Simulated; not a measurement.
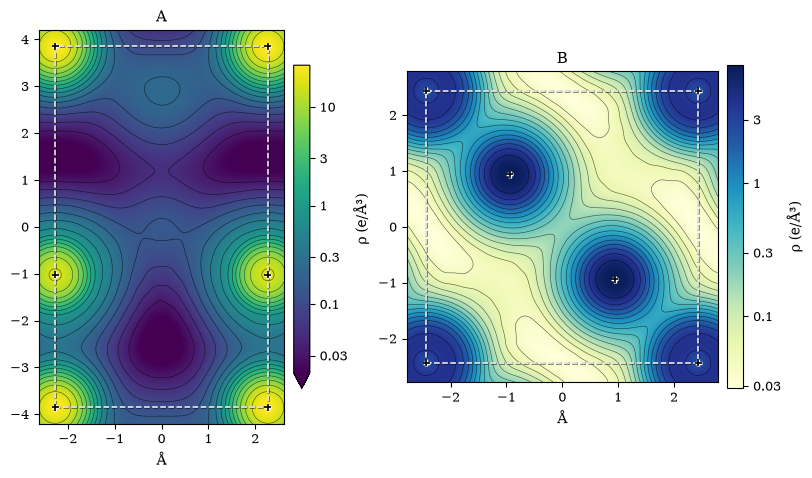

The valence charge density (pseudo) of 2 systems, each on a plane through atoms (crosses mark nuclei in the plane).

These are results of an electronic-structure code, DFT, PBE, plane waves, PAW, not measurements.

System 1: ZrO2, the (001) plane of the conventional cell. Space group P4₂/mnm; started from the rutile prototype, which need not be the ambient phase; changed on purpose from its base cell (uniaxial z strain +3.0%); computed pressure about −4 GPa in this cell.

```xyz
6
Lattice="4.8678 0.0000 0.0000 0.0000 4.8678 0.0000 0.0000 0.0000 3.3549" Properties=species:S:1:pos:R:3 pbc="T T T"
Zr    0.0000    0.0000    0.0000
Zr    2.4339    2.4339    1.6775
O     1.4947    1.4947    0.0000
O     0.9392    3.9286    1.6775
O     3.9286    0.9392    1.6775
O     3.3731    3.3731    0.0000
```

System 2: CdTe, the (100) plane of the conventional cell. Space group P6₃mc; started from the wurtzite prototype, which need not be the ambient phase; changed on purpose from its base cell (epitaxial xy strain -2.0%); computed pressure about 2 GPa in this cell.

```
Cd Te
1.0
     4.54143    0.00000    0.00000
    -2.27071    3.93299    0.00000
     0.00000    0.00000    7.71084
Cd Te
2 2
Direct
  0.33333 0.66667 0.00387
  0.66667 0.33333 0.50387
  0.33333 0.66667 0.37113
  0.66667 0.33333 0.87113
```

**Match each panel to its system.**

Panel A is system 2, CdTe: the plane holds Cd and Te. Cd–Te (2.83 Å): ρ is about 0.34 e/Å³ halfway. Panel B is system 1, ZrO2: the plane holds Zr and O. Zr–O (2.11 Å): ρ is about 0.65 e/Å³ halfway.

Cost: of two timed runs behind this (PBE single point; inputs of 4 to 6 atoms), the shorter took 2.8 s of wall time and the longer 4.9 s, on 2 threads of AMD EPYC 7R13 (Zen 3). Launch command: `dft run input.yaml --threads 2 --pin off --max-ram 29491MiB --backend cpu --events-out ev --progress --plain --runs-dir out`. The hosts were shared, and the program was a development build.
